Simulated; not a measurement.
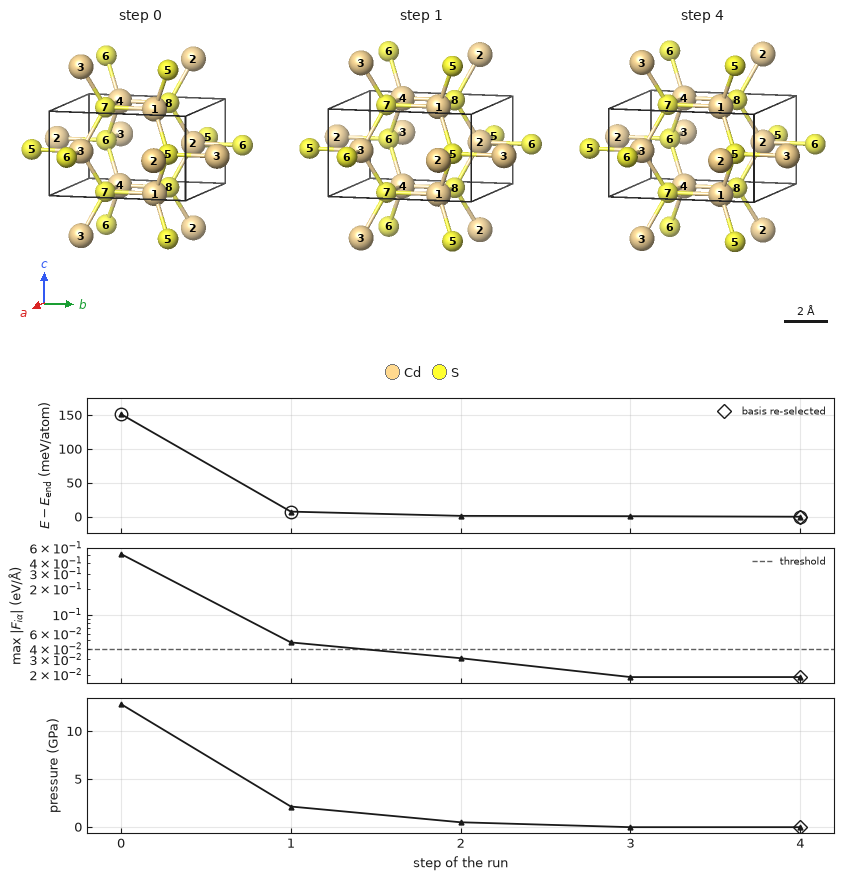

Frames of a relaxation of crystalline CdS (a generated structure, set up in P4_2/mnm) (coarse preliminary run), marked on the history of the run. Style: ball-and-stick. Shown: the cell of the calculation, slightly off an axis.

All numbers below come from DFT PBE, scalar-relativistic, plane waves, PAW.

Input file:
```yaml
crystal:
  lattice:
    - [6.74604279, 0.0, 0.0]
    - [0.0, 6.74604279, 0.0]
    - [0.0, 0.0, 4.0488215]
  atoms:
    - { symbol: Cd, position: [0.68049857, 0.68049857, 0.0] }
    - { symbol: Cd, position: [0.18049857, 0.81950143, 0.5] }
    - { symbol: Cd, position: [0.81950143, 0.18049857, 0.5] }
    - { symbol: Cd, position: [0.31950143, 0.31950143, 0.0] }
    - { symbol: S, position: [0.81950143, 0.81950143, 0.5] }
    - { symbol: S, position: [0.18049857, 0.18049857, 0.5] }
    - { symbol: S, position: [0.68049857, 0.31950143, 0.0] }
    - { symbol: S, position: [0.31950143, 0.68049857, 0.0] }
basis:
  ecutwfc: 420
kpoints:
  mp_grid: { grid: [4, 4, 4] }
hamiltonian:
  xc: pbe
scf:
  occupations: { method: gaussian, width: 0.1 }
  lower_state_search: "off"
output:
  forces: true
  stress: true
  eigenvalues: true
relax:
  adjacent_minimum: "off"
  f_tol: 0.04
  max_steps: 70
  cell: { stress_tol: 0.4 }
```

Run as
```bash
dft run input.yaml --threads 1 --pin off --max-ram 2560MiB --backend cpu --events-out ev --progress --plain --runs-dir out
```

Describe the path.

Answer. The largest moves relative to the cell, 0.030 Å, are those of S5, S6, S7 and S8. S5 goes along [−1 −1 0]. By element the largest moves are S 0.030 Å, Cd 0.026 Å. The drawn cell changes as follows: a = b 6.746 → 7.204 Å (+6.8 %), c 4.049 → 4.219 Å (+4.2 %); the volume changes by +18.8 %. Some distances before and after: Cd1–S7 2.435 → 2.604 Å, Cd1–S5 2.420 → 2.539 Å. The space group stays P4_2/mnm (No. 136). After 3 accepted moves (4 points after the start) the energy has fallen by 151 meV per atom. The largest force component goes from 0.51 to 0.019 eV/Å. Pressure: 12.82 GPa at the start and −0.03 GPa at the end. The SCF was repeated once at an unchanged geometry on a basis and grid sized afresh for the cell, which shifted the energy by 0.8 meV per atom at most. Energy changes below include the shifts from bases selected anew. From step 0 to 1: S atoms move most (0.04 Å), volume +14.1 %, energy −144 meV per atom. From step 1 to 4: volume +4.1 %, energy −7.5 meV per atom.

```tsv
step	E − E(0), meV/atom	largest force component, eV/Å	pressure, GPa	volume, Å³/atom	note
0	0.00	0.5089	12.82	23.032	
1	-143.76	0.0474	2.13	26.286	
2	-150.03	0.0310	0.48	27.087	
3	-150.51	0.0187	-0.03	27.371	
4	-151.28	0.0187	-0.03	27.371	same geometry, new basis
```

The PBE cell relaxation behind this (8 atoms in its input) took 67 s of wall time on one thread of Arm Neoverse V1, with a peak memory of 0.52 GiB. The host was shared, and the program was a development build.
